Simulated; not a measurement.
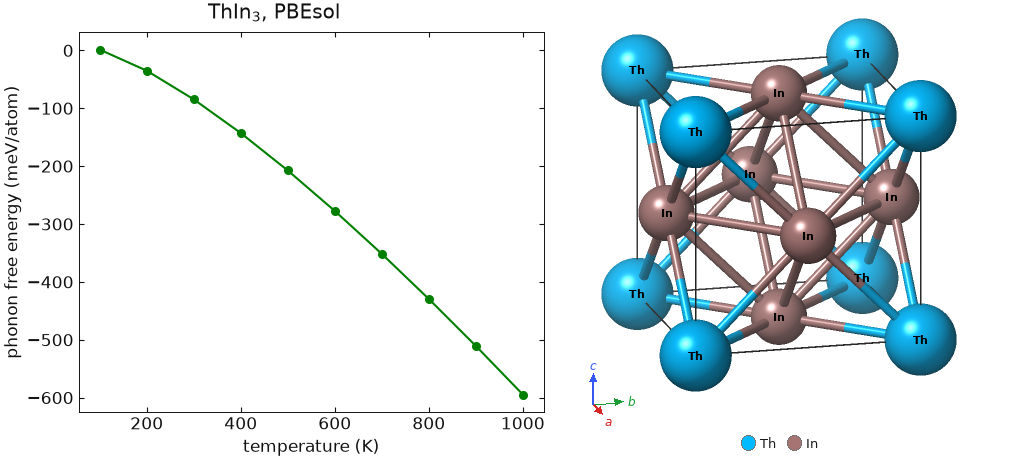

How it was computed, with an electronic-structure code: plane-wave density functional theory, PAW datasets, Gaussian smearing 0.15 eV: harmonic lattice thermodynamics at fixed volume from displacements in the supercell given. Level: PBEsol, no spin polarisation.

```csv
setting,value
PAW set,soft_2
wave cutoff,420 eV
k mesh of unit cell,8×8×8
supercell,"(2, 2, 2)"
```

Structure:
```xyz
4
Lattice="4.8673 0.0000 0.0000 0.0000 4.8673 0.0000 0.0000 0.0000 4.8673" Properties=species:S:1:pos:R:3 pbc="T T T"
Th    0.0000    0.0000    0.0000
In    0.0000    2.4337    2.4337
In    2.4337    2.4337    0.0000
In    2.4337    0.0000    2.4337
```

Phonon free energy against temperature for ThIn₃, space group Pm-3m (No. 221) (cell built by us, not taken from a database). The conventional cell is drawn beside the plot.

The phonon free energy falls from 1 meV/atom at temperature 100 K to −595 meV/atom at 1000 K. The zero point phonon energy is 13.6 meV/atom.

Note: a metal or a gap under 0.1 eV, low and unstable modes depend on mesh and smearing.

Cost: a run of the PBEsol phonon calculation behind this took 6.5 min of wall time on 4 threads of Arm Neoverse V1, with a peak memory of 6.8 GiB. Launch command: `dft run input.yaml --threads 4 --pin off --max-ram 8192MiB --backend cpu --events-out ev --progress --plain --runs-dir out`. The host was shared with other jobs. The program was a development build.
